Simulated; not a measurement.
HfPbO$_{3}$

```
Hf Pb O
1.0
     0.00000    4.20991    4.20991
     4.20991    0.00000    4.20991
     4.20991    4.20991    0.00000
Hf Pb O
2 2 6
Direct
  0.25000 0.25000 0.25000
  0.75000 0.75000 0.75000
  0.50000 0.50000 0.50000
  0.00000 0.00000 0.00000
  0.25000 0.25000 0.75000
  0.25000 0.75000 0.75000
  0.75000 0.75000 0.25000
  0.25000 0.75000 0.25000
  0.75000 0.25000 0.75000
  0.75000 0.25000 0.25000
```

Space group Pm-3m; a structure from a database of computed crystals, not necessarily the ambient phase; started from the CsInF3-225 prototype, which need not be the ambient phase.

The calculation used an electronic-structure code, DFT, PBEsol, plane waves, PAW.

Predict the valence pseudo-density and electron localisation function between the atoms.

Pb–O (2.10 Å): ρ at the midpoint is about 0.71 e/Å³; the ELF peaks at about 0.80 in the valence shell of O, 0.6 Å from its nucleus, and drops to about 0.25 between the two atoms.
Hf–O (2.98 Å): ρ is about 0.12 e/Å³ halfway; the ELF is about 0.10 at the midpoint; no shared electron pair shows on this line.

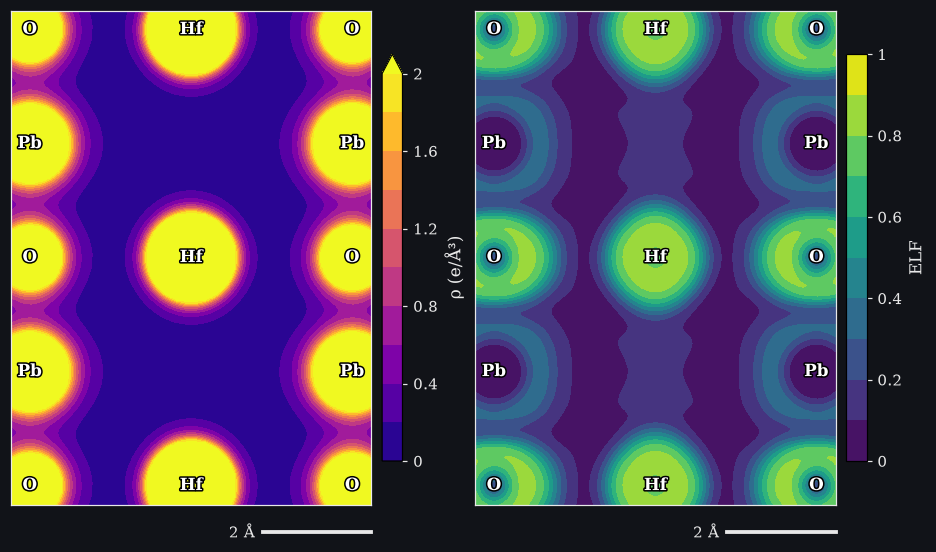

Computed valence pseudo-density and electron localisation function on the (011̄) plane of the calculation cell, in this order. 

The density is the valence pseudo-density of a PAW calculation; it isn't the true density close to the nuclei.

Cost: the PBEsol relaxation behind this (10 atoms in its input) took 15 s of wall time on 4 threads of Arm Neoverse V2, with a peak memory of 0.61 GiB. The command was `dft run input.yaml --threads 4 --pin off --max-ram 4608MiB --backend cpu --events-out ev --progress --plain --runs-dir out`. The host was shared with other jobs. The program was a development build.
